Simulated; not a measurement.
**Run report: KFe$_{2}$As$_{2}$, geometry relaxation (part 1 of 2)**

- system: KFe$_{2}$As$_{2}$ (5 atoms in the cell)
- method: DFT, PBE, plane waves, PAW, spin-polarised

Figures and captions count atoms from 1; the log counts them from 0 in places.

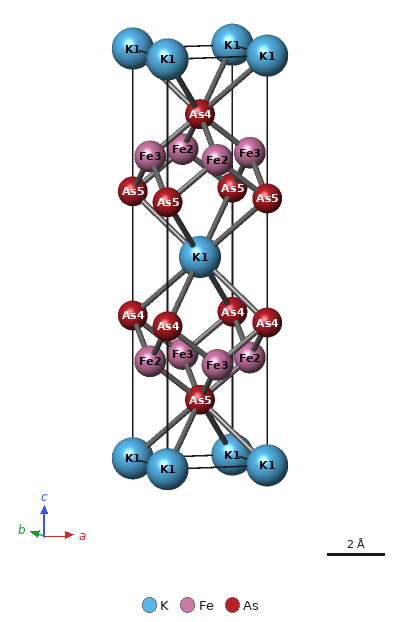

Fig. 1: The input geometry (ball-and-stick view of the cell 2 times as large as that of the calculation, set on its symmetry axes, seen slightly off an axis; atoms are numbered from 1 in the order of the input).

Input
```yaml
crystal:
  lattice:
    - [-1.8759144589, 1.8759144589, 7.3267341199]
    - [1.8759144589, -1.8759144589, 7.3267341199]
    - [1.8759144589, 1.8759144589, -7.3267341199]
  atoms:
    - { symbol: K, position: [0.0, 0.0, 0.0] }
    - { symbol: Fe, position: [0.75, 0.25, 0.5], spin: 1.15 }
    - { symbol: Fe, position: [0.25, 0.75, 0.5], spin: 1.15 }
    - { symbol: As, position: [0.3485859903, 0.3485859903, 0.0] }
    - { symbol: As, position: [0.6514140097, 0.6514140097, 0.0] }
basis:
  ecutwfc: 300
  ecutrho_ratio: 4
kpoints:
  mp_grid: { grid: [6, 6, 6] }
hamiltonian:
  xc: pbe
scf:
  occupations: { method: gaussian, width: 0.05 }
output:
  forces: true
  stress: true
  eigenvalues: true
  populations: true
magnetization:
  spin_polarized: true
relax:
  f_tol: 0.01
  max_steps: 40
  cell: { stress_tol: 0.1, fix: [volume] }
```

Hardware: 1 thread of Arm Neoverse V1, 24 GiB of memory available, shared host.

Run as:
```bash
dft run input.yaml --threads 1 --pin off --max-ram 2560MiB --backend cpu --events-out ev --progress --plain --runs-dir out
```

Log
```
Warning: basis.ecutwfc = 300 eV is below the records' recommended 420 eV, and the density's cutoff is lower with it unless basis.ecutrho_ratio is high enough to keep the records' density cutoff: compare with a run at a higher cutoff
Warning: basis.ecutrho_ratio = 4 (ecutrho = 1200 eV) is below the records' recommended 1680 eV
basis.fft_grid_basis auto: the FFT boxes are laid along the combinations [[1, 0, 1], [0, 1, 1], [0, 0, 1]] of the cell's own vectors, 3.752, 3.752 and 7.792 Å long. The dense box has 24×24×45 points. Along the cell's own vectors, as sized, it would have 45×45×45, 3.52 times as many. Of the 16 symmetry operations that the crystal satisfies within crystal.symmetry.tolerance (time reversal apart; of a slab, those that keep its plane) the dense box along the cell's own vectors carries 16, and the one as laid loses 12 of those. basis.fft_grid_basis: typed keeps the cell's own vectors: state it where this run's energies or levels are differenced outside the engine with another run's, or held beside a run that keeps those vectors.
Engine: dft, aarch64-unknown-linux-gnu
Pseudopotentials: kind: paw
Pseudopotential: K, paw, valence charge 9, recommended cutoff 420 eV (normal), K.paw
Pseudopotential: Fe, paw, valence charge 16, recommended cutoff 420 eV (normal), Fe.paw
Pseudopotential: As, paw, valence charge 15, recommended cutoff 420 eV (normal), As.paw
Functional definition: PBE
  parameter kappa = 0.804
  parameter beta = 0.06672455060314922
  exchange = pbe_x(kappa = kappa, mu = beta*pi^2/3)
  correlation = pbe_c(beta = beta)
Crystal: 5 atoms, lattice volume = 103.133 Å³
Basis set: ecut = 300 eV, 1201 PW (Γ), FFT grids on a1+a3, a2+a3, a3, exchange–correlation on 48×48×90 points (8 copies of the dense FFT grid, shifted against one another)
Bands: 44, of which v1, the nominal top of the filled ones, is band 36 counted from 1 (35 counted from 0)
Symmetry: 16 space group operations
Space group: I4/mmm (ITA 139), of the structure as read, at distance tolerance 4.7e-5 Å
Magnetic group: BNS 139.531 (UNI 1191), of the structure as read, at distance tolerance 4.7e-5 Å
k-points: 30 of 216
Non-local potential: K, projectors of the file, l = 0: 3, l = 1: 2, l = 2: 2
Non-local potential: Fe, projectors of the file, l = 0: 3, l = 1: 2, l = 2: 3, l = 3: 1
Non-local potential: As, projectors of the file, l = 0: 2, l = 1: 2, l = 2: 3, l = 3: 1
PAW form: soft (Blöchl's): semilocal exchange-correlation on the pseudo side does not see the compensation charge
PAW one-centre angular grid: K, 110 points (default); XC on 64 Gauss nodes
PAW one-centre angular grid: Fe, 590 points (default); XC on 64 Gauss nodes
PAW one-centre angular grid: As, 590 points (default); XC on 64 Gauss nodes
Initial density: superposition of atomic densities (chi_scale 0.1, normalization cell, long waves kept (reshape's long-wave potential 0.12 eV rms))
Starting moments: Σ|m| = 2.3 μB on 2 of 5 sites
Initial wavefunctions: pseudopotential atomic-orbital guess
Functional: x = pbe(κ = 0.804, μ = 0.2195149727645171), c = pbe(β = 0.06672455060314922)
iter 1 solved again at ethr=2.62e-3 eV; its pass at ethr=3.10e-3 eV (dr2=1.86e0 eV) is discarded
SCF iter   1: F=—  HF=-20209.736589 eV  |F-HF|=—  |Δ(HF+E_count)|=         —  Δρ=2.36e-2 (↑2.12e-2 ↓2.36e-2)  dr2=1.87e0  dr2_m=1.08e-1  M=2.023 μB ∫|m|=2.510 μB  β_m=0.30  ethr=2.62e-3  ⟨swp⟩=1.1  Hψ=12700  notcnv=0
Mixer restart at iter 1: flushing history
preconditioner: auto → Kerker (q_TF=auto, 2.564 Å⁻¹)  [metal: Δε(μ)=0.005 eV  Ē_g=8.595 eV  σ=0.050 eV  W_gap=0.06  n_scr=32 (ndim 8)  ℏωp=21.0 eV  f_vac=0.019  D(μ)=4.86/eV (n_scr^D=42)]
spin=Collinear: Kerker preconditioning applied to the charge; magnetization (m = ρ↑ − ρ↓) channel mixes plain (no charge-response kernel on spin).
SCF iter   2: F=—  HF=-20210.235567 eV  |F-HF|=—  |Δ(HF+E_count)|=   4.99e-1  Δρ=1.85e-2 (↑1.85e-2 ↓1.77e-2)  dr2=1.59e0  dr2_m=5.64e-2  M=1.975 μB ∫|m|=2.522 μB  β_m=0.65  ethr=2.62e-3  ⟨swp⟩=2.0  Hψ=3073  notcnv=0  defer=2
SCF iter   3: F=—  HF=-20211.431642 eV  |F-HF|=—  |Δ(HF+E_count)|=    1.20e0  Δρ=9.79e-3 (↑8.81e-3 ↓9.79e-3)  dr2=7.17e-1  dr2_m=7.15e-3  M=1.859 μB ∫|m|=2.532 μB  β_m=0.82  ethr=2.24e-3  ⟨swp⟩=2.3  Hψ=3815  notcnv=0
SCF iter   4: F=—  HF=-20211.514772 eV  |F-HF|=—  |Δ(HF+E_count)|=   8.31e-2  Δρ=8.51e-3 (↑8.51e-3 ↓7.76e-3)  dr2=4.23e-1  dr2_m=1.48e-3  M=1.795 μB ∫|m|=2.518 μB  β_m=0.75  ethr=1.01e-3  ⟨swp⟩=2.5  Hψ=3972  notcnv=0  defer=210
SCF iter   5: F=—  HF=-20211.504571 eV  |F-HF|=—  |Δ(HF+E_count)|=   1.02e-2  Δρ=3.28e-3 (↑2.51e-3 ↓3.28e-3)  dr2=3.16e-2  dr2_m=4.39e-4  M=1.798 μB ∫|m|=2.500 μB  β_m=0.67  ethr=5.96e-4  ⟨swp⟩=2.1  Hψ=3641  notcnv=0  defer=210
SCF iter   6: F=—  HF=-20211.500702 eV  |F-HF|=—  |Δ(HF+E_count)|=         —  Δρ=2.40e-3 (↑8.77e-4 ↓2.40e-3)  dr2=8.67e-3  dr2_m=1.45e-3  M=1.823 μB ∫|m|=2.536 μB  β_m=0.67  ethr=4.46e-5  ⟨swp⟩=2.0  Hψ=5045  notcnv=0  defer=206
Mixer restart at iter 6: flushing history
SCF iter   7: F=—  HF=-20211.502661 eV  |F-HF|=—  |Δ(HF+E_count)|=   1.96e-3  Δρ=1.53e-3 (↑1.53e-3 ↓6.95e-4)  dr2=4.64e-3  dr2_m=6.56e-4  M=1.831 μB ∫|m|=2.548 μB  β_m=0.71  ethr=1.22e-5  ⟨swp⟩=2.1  Hψ=4406  notcnv=0  defer=207
SCF iter   8: F=—  HF=-20211.502310 eV  |F-HF|=—  |Δ(HF+E_count)|=   3.52e-4  Δρ=1.26e-3 (↑4.29e-4 ↓1.26e-3)  dr2=2.52e-3  dr2_m=2.94e-4  M=1.842 μB ∫|m|=2.558 μB  β_m=0.75  ethr=6.53e-6  ⟨swp⟩=2.0  Hψ=4087  notcnv=0  defer=207
SCF iter   9: F=—  HF=-20211.502525 eV  |F-HF|=—  |Δ(HF+E_count)|=   2.15e-4  Δρ=2.01e-4 (↑2.01e-4 ↓1.95e-4)  dr2=2.54e-4  dr2_m=1.96e-5  M=1.855 μB ∫|m|=2.574 μB  β_m=0.80  ethr=3.55e-6  ⟨swp⟩=2.0  Hψ=3410  notcnv=0  defer=207
SCF iter  10: F=—  HF=-20211.502518 eV  |F-HF|=—  |Δ(HF+E_count)|=   6.72e-6  Δρ=1.10e-4 (↑1.10e-4 ↓9.52e-5)  dr2=5.86e-5  dr2_m=4.92e-6  M=1.861 μB ∫|m|=2.580 μB  β_m=0.80  ethr=3.57e-7  ⟨swp⟩=2.0  Hψ=4166  notcnv=0  defer=207
SCF iter  11: F=—  HF=-20211.502512 eV  |F-HF|=—  |Δ(HF+E_count)|=   6.43e-6  Δρ=5.62e-5 (↑4.03e-5 ↓5.62e-5)  dr2=9.77e-6  dr2_m=5.63e-7  M=1.865 μB ∫|m|=2.584 μB  β_m=0.90  ethr=8.25e-8  ⟨swp⟩=2.0  Hψ=4205  notcnv=0  defer=207
SCF iter  12: F=—  HF=-20211.502513 eV  |F-HF|=—  |Δ(HF+E_count)|=   1.09e-6  Δρ=1.43e-5 (↑1.34e-5 ↓1.43e-5)  dr2=1.84e-6  dr2_m=4.16e-9  M=1.866 μB ∫|m|=2.585 μB  β_m=0.95  ethr=1.38e-8  ⟨swp⟩=2.0  Hψ=3571  notcnv=0  defer=207
SCF iter  13: F=—  HF=-20211.502513 eV  |F-HF|=—  |Δ(HF+E_count)|=   4.07e-7  Δρ=1.11e-5 (↑3.74e-6 ↓1.11e-5)  dr2=3.88e-7  dr2_m=1.90e-8  M=1.866 μB ∫|m|=2.585 μB  β_m=0.97  ethr=2.59e-9  ⟨swp⟩=2.0  Hψ=3287  notcnv=0  defer=207
SCF iter  14: F=—  HF=-20211.502513 eV  |F-HF|=—  |Δ(HF+E_count)|=   3.42e-8  Δρ=6.07e-6 (↑1.48e-6 ↓6.07e-6)  dr2=5.48e-8  dr2_m=7.55e-9  M=1.866 μB ∫|m|=2.585 μB  β_m=0.94  ethr=5.46e-10  ⟨swp⟩=2.0  Hψ=3316  notcnv=0  defer=207
SCF iter  15: F=-20211.502513 eV  HF=-20211.502513 eV  |F-HF|=6.70e-8  |Δ(HF+E_count)|=   2.03e-8  Δρ=5.18e-6 (↑2.45e-6 ↓5.18e-6)  dr2=7.30e-8  dr2_m=2.14e-9  M=1.866 μB ∫|m|=2.584 μB  ethr=7.72e-11  ⟨swp⟩=7.3  Hψ=9070  notcnv=0
SCF 1 converged in 15 iterations: F = -20211.502513 eV  dr2 = 7.30e-8
  greatest PAW one-centre occupation: 1.003 electrons in one spin orbital (limit 2), on the Fe atom at site 2 (counted from 0), in its partial waves of l = 1
relax step   1: F+E_penalty+E_count = -20211.50251296 eV  Δ(F+E_penalty+E_count) = +0.000e0 eV  max|allowed force component| = 1.797e-1 eV/Å  Δτ_max = 0.0000 Å  P = -2.369 GPa  Ω = 103.133 Å³  fix = [volume]  reactions: volume -2.369 GPa  (15 SCF iters, dr2 threshold 1.00e-7 eV, accepted)
Initial density: handed on by an earlier stage of this run
Starting moments: Σ|m| = 2.3 μB on 2 of 5 sites; this step starts from the density that it was given
Initial wavefunctions: those handed on with the density
iter 1 solved again at ethr=3.85e-7 eV; its pass at ethr=3.10e-3 eV (dr2=2.74e-4 eV) is discarded
SCF iter   1: F=—  HF=-20211.504877 eV  |F-HF|=—  |Δ(HF+E_count)|=         —  Δρ=1.16e-3 (↑1.16e-3 ↓9.48e-4)  dr2=2.70e-4  dr2_m=9.42e-4  M=1.832 μB ∫|m|=2.552 μB  β_m=0.65  ethr=3.85e-7  ⟨swp⟩=2.1  Hψ=11262  notcnv=0
preconditioner: auto → Kerker (q_TF=auto, 1.976 Å⁻¹)  [metal: Δε(μ)=0.019 eV  Ē_g=8.538 eV  σ=0.050 eV  W_gap=0.20  n_scr=12 (ndim 8)  ℏωp=21.0 eV  f_vac=0.073  D(μ)=6.79/eV (n_scr^D=64)]
spin=Collinear: Kerker preconditioning applied to the charge; magnetization (m = ρ↑ − ρ↓) channel mixes plain (no charge-response kernel on spin).
SCF iter   2: F=—  HF=-20211.505235 eV  |F-HF|=—  |Δ(HF+E_count)|=   3.58e-4  Δρ=7.86e-4 (↑4.04e-4 ↓7.86e-4)  dr2=1.72e-4  dr2_m=3.10e-4  M=1.827 μB ∫|m|=2.544 μB  β_m=0.65  ethr=3.80e-7  ⟨swp⟩=2.4  Hψ=4542  notcnv=0
SCF iter   3: F=—  HF=-20211.505575 eV  |F-HF|=—  |Δ(HF+E_count)|=   3.41e-4  Δρ=4.51e-4 (↑4.51e-4 ↓2.93e-4)  dr2=1.12e-4  dr2_m=1.04e-4  M=1.821 μB ∫|m|=2.536 μB  β_m=0.75  ethr=2.42e-7  ⟨swp⟩=2.0  Hψ=4788  notcnv=0
SCF iter   4: F=—  HF=-20211.505593 eV  |F-HF|=—  |Δ(HF+E_count)|=   1.75e-5  Δρ=1.47e-4 (↑9.47e-5 ↓1.47e-4)  dr2=1.27e-4  dr2_m=2.43e-6  M=1.817 μB ∫|m|=2.530 μB  β_m=0.87  ethr=1.57e-7  ⟨swp⟩=2.0  Hψ=4204  notcnv=0
SCF iter   5: F=—  HF=-20211.505596 eV  |F-HF|=—  |Δ(HF+E_count)|=   3.32e-6  Δρ=3.41e-5 (↑3.41e-5 ↓3.31e-5)  dr2=1.26e-5  dr2_m=4.04e-7  M=1.816 μB ∫|m|=2.529 μB  β_m=0.81  ethr=1.57e-7  ⟨swp⟩=2.0  Hψ=3341  notcnv=0
SCF iter   6: F=—  HF=-20211.505589 eV  |F-HF|=—  |Δ(HF+E_count)|=   6.77e-6  Δρ=2.77e-5 (↑2.41e-5 ↓2.77e-5)  dr2=4.00e-6  dr2_m=1.10e-8  M=1.815 μB ∫|m|=2.528 μB  β_m=0.81  ethr=1.77e-8  ⟨swp⟩=2.0  Hψ=4276  notcnv=0
SCF iter   7: F=—  HF=-20211.505592 eV  |F-HF|=—  |Δ(HF+E_count)|=   2.53e-6  Δρ=1.96e-5 (↑7.88e-6 ↓1.96e-5)  dr2=9.56e-7  dr2_m=5.84e-8  M=1.816 μB ∫|m|=2.529 μB  β_m=0.90  ethr=5.64e-9  ⟨swp⟩=2.0  Hψ=4297  notcnv=0
SCF iter   8: F=—  HF=-20211.505593 eV  |F-HF|=—  |Δ(HF+E_count)|=   8.94e-7  Δρ=6.67e-6 (↑2.02e-6 ↓6.67e-6)  dr2=5.59e-8  dr2_m=9.15e-9  M=1.816 μB ∫|m|=2.529 μB  β_m=0.95  ethr=1.35e-9  ⟨swp⟩=2.2  Hψ=4702  notcnv=0
SCF iter   9: F=-20211.505593 eV  HF=-20211.505593 eV  |F-HF|=5.94e-9  |Δ(HF+E_count)|=   4.88e-8  Δρ=1.85e-6 (↑8.63e-7 ↓1.85e-6)  dr2=7.58e-9  dr2_m=2.96e-10  M=1.816 μB ∫|m|=2.529 μB  ethr=7.88e-11  ⟨swp⟩=1.1  Hψ=7592  notcnv=0
SCF 2 converged in 9 iterations: F = -20211.505593 eV  dr2 = 7.58e-9
relax step   2: F+E_penalty+E_count = -20211.50559282 eV  Δ(F+E_penalty+E_count) = -3.080e-3 eV  max|allowed force component| = 1.097e-1 eV/Å  Δτ_max = 0.0086 Å  P = -2.135 GPa  Ω = 103.133 Å³  energy of the carried Pulay correction = -5.502e-15 eV  fix = [volume]  reactions: volume -2.135 GPa  (9 SCF iters, dr2 threshold 5.00e-7 eV, accepted)
[... from here on the SCF iterations and repeated set-up lines of each step are left out, up to the last step ...]
SCF 3 converged in 9 iterations: F = -20211.506428 eV  dr2 = 1.49e-7
relax step   3: F+E_penalty+E_count = -20211.50642825 eV  Δ(F+E_penalty+E_count) = -8.354e-4 eV  max|allowed force component| = 5.713e-2 eV/Å  Δτ_max = 0.0141 Å  P = -1.656 GPa  Ω = 103.133 Å³  energy of the carried Pulay correction = -5.502e-15 eV  fix = [volume]  reactions: volume -1.656 GPa  (9 SCF iters, dr2 threshold 5.00e-7 eV, accepted)
SCF 4 converged in 8 iterations: F = -20211.506711 eV  dr2 = 1.51e-7
relax step   4: F+E_penalty+E_count = -20211.50671086 eV  Δ(F+E_penalty+E_count) = -2.826e-4 eV  max|allowed force component| = 2.345e-4 eV/Å  Δτ_max = 0.0047 Å  P = -1.819 GPa  Ω = 103.133 Å³  energy of the carried Pulay correction = -4.126e-15 eV  fix = [volume]  reactions: volume -1.819 GPa  (8 SCF iters, dr2 threshold 2.04e-7 eV, accepted)
SCF 5 converged in 8 iterations: F = -20211.510783 eV  dr2 = 3.25e-11
relax step   5: F+E_penalty+E_count = -20211.51078286 eV  Δ(F+E_penalty+E_count) = -4.072e-3 eV  max|allowed force component| = 2.113e-3 eV/Å  Δτ_max = 0.0000 Å  P = -1.871 GPa  Ω = 103.133 Å³  fix = [volume]  reactions: volume -1.871 GPa  stress off target by 4.28e-1 GPa on what of the cell is left free  SCF on the basis re-selected at this cell (its energy is not comparable with the rows above)  (8 SCF iters)
SCF 6 converged in 7 iterations: F = -20211.507814 eV  dr2 = 8.00e-8
relax step   6: F+E_penalty+E_count = -20211.50781370 eV  Δ(F+E_penalty+E_count) = +2.969e-3 eV  max|allowed force component| = 1.185e-2 eV/Å  Δτ_max = 0.0026 Å  P = -1.767 GPa  Ω = 103.133 Å³  energy of the carried Pulay correction = -3.226e-3 eV  fix = [volume]  reactions: volume -1.767 GPa  (7 SCF iters, dr2 threshold 4.59e-7 eV, accepted)
SCF 7 converged in 6 iterations: F = -20211.509529 eV  dr2 = 5.82e-8
relax step   7: F+E_penalty+E_count = -20211.50952927 eV  Δ(F+E_penalty+E_count) = -1.716e-3 eV  max|allowed force component| = 9.322e-4 eV/Å  Δτ_max = 0.0015 Å  P = -1.822 GPa  Ω = 103.133 Å³  energy of the carried Pulay correction = -1.870e-3 eV  fix = [volume]  reactions: volume -1.822 GPa  (6 SCF iters, dr2 threshold 2.48e-7 eV, accepted)
SCF 8 converged in 9 iterations: F = -20211.505601 eV  dr2 = 9.81e-11
relax step   8: F+E_penalty+E_count = -20211.50560124 eV  Δ(F+E_penalty+E_count) = +3.928e-3 eV  max|allowed force component| = 3.199e-3 eV/Å  Δτ_max = 0.0000 Å  P = -1.784 GPa  Ω = 103.133 Å³  fix = [volume]  reactions: volume -1.784 GPa  stress off target by 2.97e-1 GPa on what of the cell is left free  SCF on the basis re-selected at this cell (its energy is not comparable with the rows above)  (9 SCF iters)
SCF 9 converged in 7 iterations: F = -20211.504490 eV  dr2 = 4.56e-9
relax step   9: F+E_penalty+E_count = -20211.50448997 eV  Δ(F+E_penalty+E_count) = +1.111e-3 eV  max|allowed force component| = 1.170e-3 eV/Å  Δτ_max = 0.0003 Å  P = -1.766 GPa  Ω = 103.133 Å³  energy of the carried Pulay correction = -1.409e-3 eV  fix = [volume]  reactions: volume -1.766 GPa  (7 SCF iters, dr2 threshold 2.21e-7 eV, accepted)
SCF 10 converged in 10 iterations: F = -20211.510900 eV  dr2 = 4.11e-11
relax step  10: F+E_penalty+E_count = -20211.51090019 eV  Δ(F+E_penalty+E_count) = -6.410e-3 eV  max|allowed force component| = 1.368e-3 eV/Å  Δτ_max = 0.0000 Å  P = -1.764 GPa  Ω = 103.133 Å³  fix = [volume]  reactions: volume -1.764 GPa  stress off target by 1.85e-1 GPa on what of the cell is left free  SCF on the basis re-selected at this cell (its energy is not comparable with the rows above)  (10 SCF iters)
SCF 11 converged in 7 iterations: F = -20211.510194 eV  dr2 = 6.09e-9
relax step  11: F+E_penalty+E_count = -20211.51019449 eV  Δ(F+E_penalty+E_count) = +7.057e-4 eV  max|allowed force component| = 1.845e-3 eV/Å  Δτ_max = 0.0002 Å  P = -1.751 GPa  Ω = 103.133 Å³  energy of the carried Pulay correction = -8.267e-4 eV  fix = [volume]  reactions: volume -1.751 GPa  (7 SCF iters, dr2 threshold 8.53e-8 eV, accepted)
SCF 12 converged in 8 iterations: F = -20211.511812 eV  dr2 = 4.96e-11
relax step  12: F+E_penalty+E_count = -20211.51181249 eV  Δ(F+E_penalty+E_count) = -1.618e-3 eV  max|allowed force component| = 3.098e-3 eV/Å  Δτ_max = 0.0000 Å  P = -1.740 GPa  Ω = 103.133 Å³  fix = [volume]  reactions: volume -1.740 GPa  stress off target by 1.30e-1 GPa on what of the cell is left free  SCF on the basis re-selected at this cell (its energy is not comparable with the rows above)  (8 SCF iters)
SCF 13 converged in 8 iterations: F = -20211.511244 eV  dr2 = 2.06e-10
relax step  13: F+E_penalty+E_count = -20211.51124401 eV  Δ(F+E_penalty+E_count) = +5.685e-4 eV  max|allowed force component| = 1.233e-3 eV/Å  Δτ_max = 0.0002 Å  P = -1.739 GPa  Ω = 103.133 Å³  energy of the carried Pulay correction = -6.332e-4 eV  fix = [volume]  reactions: volume -1.739 GPa  (8 SCF iters, dr2 threshold 4.25e-8 eV, accepted)
iter 1 solved again at ethr=1.11e-7 eV; its pass at ethr=3.10e-3 eV (dr2=7.86e-5 eV) is discarded
SCF iter   1: F=—  HF=-20211.515001 eV  |F-HF|=—  |Δ(HF+E_count)|=         —  Δρ=2.03e-5 (↑2.03e-5 ↓1.80e-5)  dr2=3.31e-7  dr2_m=1.50e-8  M=1.811 μB ∫|m|=2.514 μB  β_m=0.65  ethr=1.11e-7  ⟨swp⟩=3.0  Hψ=15662  notcnv=0
preconditioner: auto → Kerker (q_TF=auto, 1.975 Å⁻¹)  [metal: Δε(μ)=0.014 eV  Ē_g=8.551 eV  σ=0.050 eV  W_gap=0.15  n_scr=12 (ndim 8)  ℏωp=21.0 eV  f_vac=0.078  D(μ)=6.64/eV (n_scr^D=54)]
spin=Collinear: Kerker preconditioning applied to the charge; magnetization (m = ρ↑ − ρ↓) channel mixes plain (no charge-response kernel on spin).
SCF iter   2: F=—  HF=-20211.514999 eV  |F-HF|=—  |Δ(HF+E_count)|=   1.48e-6  Δρ=1.82e-5 (↑1.82e-5 ↓1.39e-5)  dr2=6.38e-7  dr2_m=9.42e-9  M=1.811 μB ∫|m|=2.514 μB  β_m=0.54  ethr=4.66e-10  ⟨swp⟩=2.0  Hψ=4788  notcnv=0
SCF iter   3: F=—  HF=-20211.514999 eV  |F-HF|=—  |Δ(HF+E_count)|=   7.82e-8  Δρ=5.22e-6 (↑5.22e-6 ↓3.90e-6)  dr2=1.66e-8  dr2_m=5.91e-9  M=1.811 μB ∫|m|=2.514 μB  β_m=0.54  ethr=4.66e-10  ⟨swp⟩=2.0  Hψ=4786  notcnv=0
SCF iter   4: F=—  HF=-20211.514999 eV  |F-HF|=—  |Δ(HF+E_count)|=   2.68e-9  Δρ=2.82e-6 (↑1.26e-6 ↓2.82e-6)  dr2=4.16e-9  dr2_m=2.72e-9  M=1.811 μB ∫|m|=2.514 μB  β_m=0.77  ethr=2.34e-11  ⟨swp⟩=2.0  Hψ=4786  notcnv=0
SCF iter   5: F=—  HF=-20211.514999 eV  |F-HF|=—  |Δ(HF+E_count)|=   6.92e-9  Δρ=1.29e-6 (↑1.21e-6 ↓1.29e-6)  dr2=2.70e-9  dr2_m=5.44e-10  M=1.811 μB ∫|m|=2.514 μB  β_m=0.80  ethr=5.86e-12  ⟨swp⟩=2.0  Hψ=4531  notcnv=0
SCF iter   6: F=—  HF=-20211.514999 eV  |F-HF|=—  |Δ(HF+E_count)|=   2.21e-9  Δρ=4.84e-7 (↑1.94e-7 ↓4.84e-7)  dr2=7.30e-10  dr2_m=5.14e-11  M=1.811 μB ∫|m|=2.514 μB  β_m=0.90  ethr=3.80e-12  ⟨swp⟩=2.1  Hψ=4589  notcnv=0
SCF iter   7: F=—  HF=-20211.514999 eV  |F-HF|=—  |Δ(HF+E_count)|=  3.75e-10  Δρ=1.43e-7 (↑7.34e-8 ↓1.43e-7)  dr2=1.14e-10  dr2_m=4.78e-12  M=1.811 μB ∫|m|=2.514 μB  β_m=0.95  ethr=1.03e-12  ⟨swp⟩=2.0  Hψ=3344  notcnv=0
SCF iter   8: F=-20211.514999 eV  HF=-20211.514999 eV  |F-HF|=1.09e-10  |Δ(HF+E_count)|=  7.28e-12  Δρ=2.12e-7 (↑1.04e-7 ↓2.12e-7)  dr2=1.24e-10  dr2_m=3.64e-12  M=1.811 μB ∫|m|=2.514 μB  ethr=1.00e-12  ⟨swp⟩=2.1  Hψ=7505  notcnv=0
SCF 14 converged in 8 iterations: F = -20211.514999 eV  dr2 = 1.24e-10
relax step  14: F+E_penalty+E_count = -20211.51499935 eV  Δ(F+E_penalty+E_count) = -3.755e-3 eV  max|allowed force component| = 9.754e-4 eV/Å  Δτ_max = 0.0000 Å  P = -1.748 GPa  Ω = 103.133 Å³  fix = [volume]  reactions: volume -1.748 GPa  stress off target by 9.44e-2 GPa on what of the cell is left free  SCF on the basis re-selected at this cell (its energy is not comparable with the rows above)  (8 SCF iters)
```

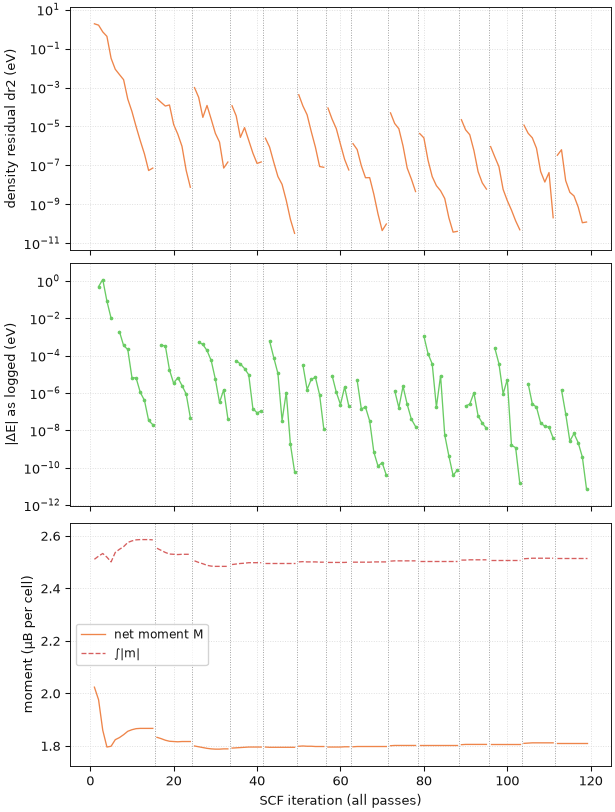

Fig. 2: Convergence of the self-consistent field: density residual dr2, size of the energy change and magnetic moment against the SCF iteration. The dotted lines part the SCF passes of the relaxation: geometry steps, rejected trials and re-solves on a re-selected basis. The 14 passes take 6 to 15 iterations each, 119 in all. The net moment goes from 2.0 to 1.8 μB per cell.

Run time: the run behind this (5 atoms in its input) took 2.9 min on one thread of Arm Neoverse V1. The machine was shared, so the time is rough. The program was a development build.
